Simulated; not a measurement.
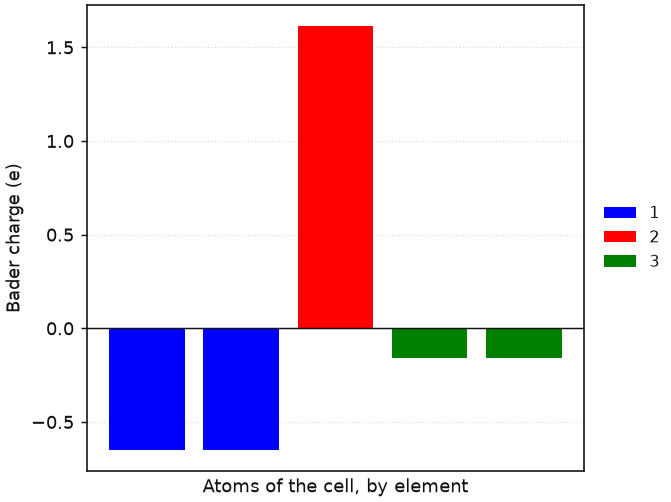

Bader charges of the atoms (positive: electrons lost).

The material is LaGe2Rh2, space group I4/mmm, 5 atoms in the cell.

Method: DFT with r2SCAN, PAW plane waves, no spin polarisation, 9×9×9 k mesh, 500 eV cutoff.

### Which number is which element?

1 is Rh; 2 is La; 3 is Ge. The Bader charges are La +1.61 e, Ge −0.16 e and Rh −0.65 e.

The structure was built from a prototype or by substitution, so it need not be a known phase. The atoms aren't at rest in this cell (largest force 0.6 eV/Å), so the relaxed material can differ.

Time and hardware: the run behind this (5 atoms in its input) needed 60 s (wall time) on one thread (processor not recorded). The program was a development build.
